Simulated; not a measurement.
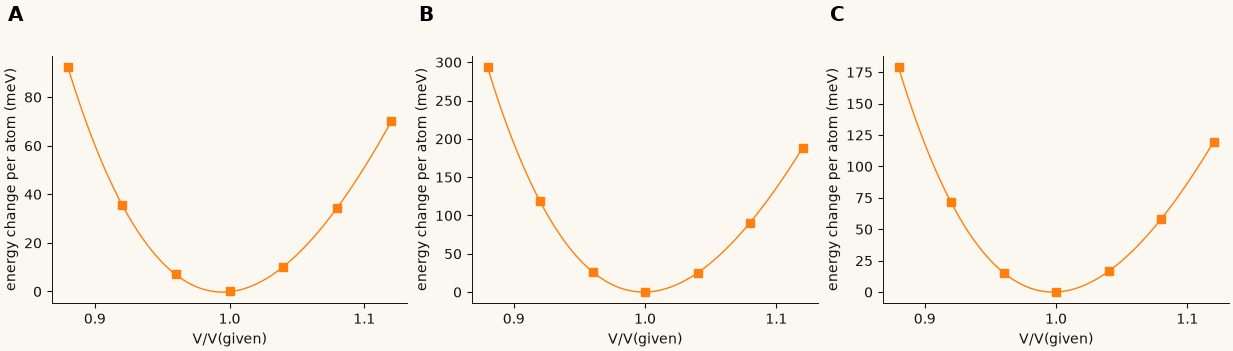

Each panel shows the energy change per atom against V/V(given) for one of these solids: Ir, Im-3m (No. 229), 14.3 Å³/atom; Rh, Fd-3m (No. 227), 19.6 Å³/atom; Sb, Im-3m (No. 229), 25.5 Å³/atom.

Computed with an electronic-structure code: plane-wave DFT, scalar-relativistic PAW made under PBE with cores redone for the functional, no dispersion; the given relaxed cell is scaled uniformly, energy at zero smearing counts from the unscaled cell, pressure at the given Fermi-Dirac smearing is positive in compression. Level: LDA, no spin polarisation.

Q: Match the panels to the solids.

A: A is Sb (energy change per atom from 0.00 meV to 92.29 meV, V0 25.39 Å³/atom, B0 69.7 GPa); B is Ir (energy change per atom from 0 meV to 293 meV, V0 14.32 Å³/atom, B0 360 GPa); C is Rh (energy change per atom from 0 meV to 179 meV, V0 19.55 Å³/atom, B0 164 GPa).

Time and hardware: 21 timed runs behind this took 0.86 to 1.7 s of wall time each (median 0.99 s), on 2 threads of Arm Neoverse V1 (where recorded). Some hosts were shared with other jobs. The program was a development build.
